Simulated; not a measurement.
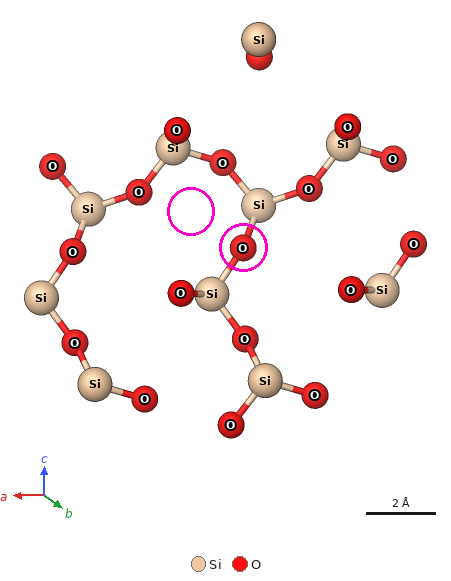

Perfect SiO2. A ball-and-stick model of the atoms within 6.0 Å of one point, in a slice 3.4 Å thick across the line of sight, seen from a free direction.

Theory: DFT, PBEsol, PAW, plane waves. Settings: plane-wave cutoff 420 eV; k-point mesh 1 × 1 × 1; mesh shifted by (0.25, 0.25, 0.25); collinear spin. Fermi-Dirac smearing of 0.01 eV. A uniform background neutralises the charged cell. The axes drawn are those of the host's conventional cell.

An oxygen atom is replaced by nitrogen and an extra oxygen atom is put between the host's atoms (an interstitial), the two sites 2.3 Å apart at the ringed places, in charge state +1. The supercell has 72 sites, and the atoms are relaxed at the host's cell.

### How do the neighbours respond?

In the host the O atom has 2 Si at 1.62 Å; the N atom ends with 1 O at 1.22 Å. The O atom starts at a place that has, in the undisturbed host, about 7 O at 2.28 to 2.74 Å, 2 Si at 2.48 Å around it and ends with 1 N at 1.22 Å. Of the host's atoms, an oxygen atom moves furthest from its site, by 0.30 Å. The N atom itself moves about 0.49 Å from where it was put, the exact value depending on how a shift of the host is counted. The O atom itself moves about 0.69 Å from where it was put, the exact value depending on how a shift of the host is counted. The cell ends without a net magnetic moment.

The relaxed defect, seen from the same direction:

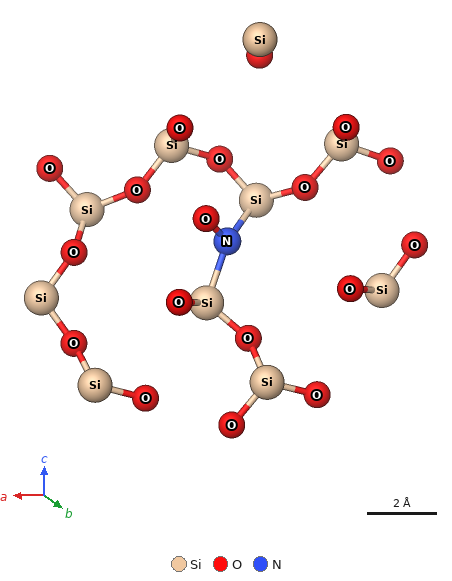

Limits of the set-up: the cell is charged, on a uniform background, and energies carry no finite-size correction.

Cost: a run of the PBEsol relaxation behind this (73 atoms in its input) needed 11 s (wall time) on one NVIDIA GB200 GPU, with 8 threads of Arm Neoverse V2. Command: `dft run in.yaml --threads 8 --pin off --max-ram 118750MiB --runs-dir r --events-out ev --progress --plain --backend cuda --devices 0, --max-vram 170GiB`. The machine was shared with other jobs. The program was a development build.
